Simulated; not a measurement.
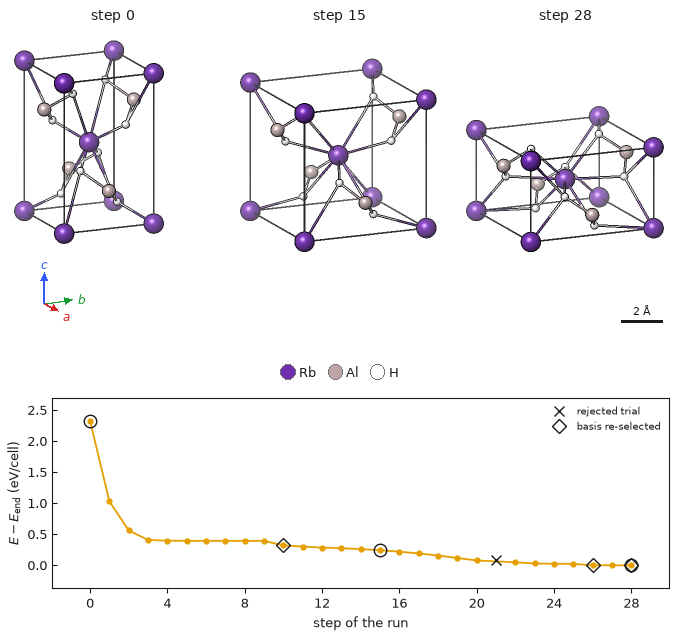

Frames of a relaxation of a crystal of RbAlH4 (built on the InPS4-82 type type), marked on the history of the run. Style: ball-and-stick. Shown: the conventional cell (2 times the calculation's cell), slightly off an axis. Lengths and directions refer to the drawn axes.

Computed with DFT, PBEsol, plane waves, PAW. Set-up: plane-wave cutoff 420 eV; k-point mesh 6 × 6 × 6; occupations fermi dirac; smearing width 0.03 eV; no spin polarisation; cell and atoms relaxed; force threshold 0.01 eV/Å; at most 120 steps.

Describe the path.

The largest moves relative to the cell, 0.84 Å, are those of H atoms. Al and Rb stay in place. The volume changes by +1.0 %, with a = b 4.897 → 6.709 Å (+37.0 %), c 7.763 → 4.177 Å (−46.2 %). Some distances before and after: H–Rb 5.160 → 3.163 Å, H–Rb 2.136 → 2.963 Å, Al–Rb 3.124 → 3.513 Å, H–Rb 3.292 → 2.968 Å. Among the angles between lasting bonds that change: H–Rb–H 123.2° → 174.5°, H–Rb–H 103.1° → 90.1°, Rb–H–Al 106.7° → 95.1°. The space group stays I-4 (No. 82). After 24 accepted moves (28 points after the start) the energy has fallen by 2.326 eV per cell of the calculation. Largest force component: 1.7 eV/Å at the start, 0.0045 eV/Å at the end. Pressure: 5.87 GPa at the start and 0.03 GPa at the end. The line search rejected the trial step at point 21 of the run, counted from 0. At 3 points the geometry stayed and the basis and grid were re-selected for the new cell (energy shift of 72.6 meV per cell of the calculation at most each time). Energy changes below include the shifts from bases selected anew. From step 0 to 15: H atoms move most (0.68 Å), volume +58.2 %, energy −2.083 eV per cell of the calculation. From step 15 to 28: H atoms move most (0.44 Å), volume −36.2 %, energy −0.243 eV per cell of the calculation.

```tsv
step	E − E(0), meV/atom	largest force component, eV/Å	pressure, GPa	volume, Å³/atom	note
0	0.00	1.6939	5.87	15.514	
1	-216.05	0.6681	3.76	16.800	
2	-294.11	0.1518	2.52	19.119	
3	-319.58	0.0460	0.60	21.781	
4	-321.44	0.0183	-0.12	23.656	
5	-321.93	0.0032	0.00	23.342	
6	-321.98	0.0020	0.03	23.317	
7	-322.02	0.0042	0.04	23.358	
8	-322.04	0.0040	0.02	23.429	
9	-322.06	0.0036	0.00	23.448	
10	-334.16	0.0108	0.34	23.448	same geometry, new basis
11	-337.21	0.0242	0.26	24.114	
12	-340.18	0.0280	0.08	25.067	
13	-341.72	0.0538	-0.12	25.480	
14	-344.07	0.1069	0.20	25.190	
15	-347.23	0.0222	-0.15	24.547	
16	-351.04	0.0519	-0.15	23.366	
17	-355.79	0.0809	-0.16	22.064	
18	-361.42	0.1140	-0.17	20.693	
19	-367.93	0.1466	-0.14	19.240	
20	-374.65	0.1753	-0.05	17.724	
21	-372.47	0.3550	-1.12	15.896	rejected
22	-379.69	0.1158	0.06	16.751	
23	-382.62	0.0741	0.06	15.995	
24	-383.49	0.0182	-0.19	15.516	
25	-383.84	0.0053	-0.01	15.488	
26	-387.44	0.0080	0.22	15.488	same geometry, new basis
27	-387.65	0.0044	0.03	15.669	
28	-387.75	0.0045	0.03	15.669	same geometry, new basis
```

The PBEsol relaxation behind this (6 atoms in its input) took 2.7 min of wall time on 2 threads of Intel Xeon at 2.5 GHz (Skylake/Cascade Lake), with a peak memory of 0.49 GiB. Command: `dft run input.yaml --threads 2 --pin off --max-ram 2211MiB --backend cpu --events-out ev --progress --plain --runs-dir out`. The host was shared, so the time is rough. The program was a development build.
